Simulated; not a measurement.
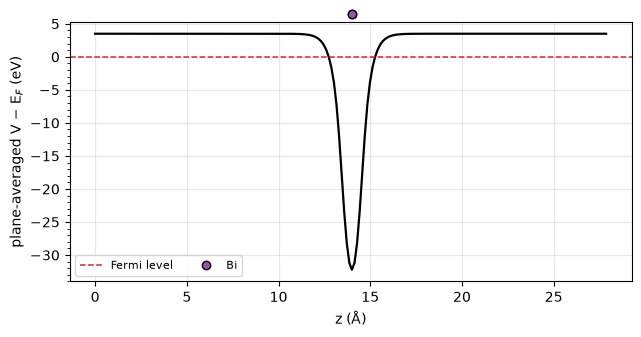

The picture shows: Bi (slab). Plane average of the electrostatic potential energy of an electron across the slab. Circles mark the heights of the atoms.

Theory: DFT LDA, scalar-relativistic, plane waves, PAW.

Core electrons are frozen (PAW), and the valence fields are smoothed inside the atomic spheres.

Input file:

```
crystal:
  lattice:
    - [3.945, 0.0, 0.0]
    - [-1.9725, 3.4164702179, 0.0]
    - [0.0, 0.0, 28.0]
  atoms:
    - { symbol: Bi, position: [0.3333333333, 0.6666666667, 0.5] }
    - { symbol: Bi, position: [0.6666666667, 0.3333333333, 0.5] }
  periodic: [true, true, false]
basis:
  ecutwfc: 420
kpoints:
  mp_grid: { grid: [9, 9, 1] }
hamiltonian:
  xc: lda
scf:
  occupations: { method: gaussian, width: 0.02 }
output:
  forces: true
  stress: true
  eigenvalues: true
  write_density: true
  write_potential: true
  elf: true
  volumetric_format: npy
```

Launched as:

```sh
dft run input.yaml --threads 1 --pin off --max-ram 3072MiB --backend cpu --events-out ev --progress --plain --runs-dir out
```

### How far below the vacuum level is the Fermi level?

The potential is flat in the vacuum, 3.49 eV above the Fermi level; this is the work function, the same on both faces.

### How thick is the slab, and how wide the vacuum?

The outermost nuclei are 0.0 Å apart, in 1 atomic plane; the rest of the cell's height, 28.0 Å, is vacuum.

The LDA single point behind this (2 atoms in its input) took 8.7 s of wall time on one thread of Arm Neoverse V1, with a peak memory of 0.44 GiB. The host was shared with other jobs. The program was a development build.
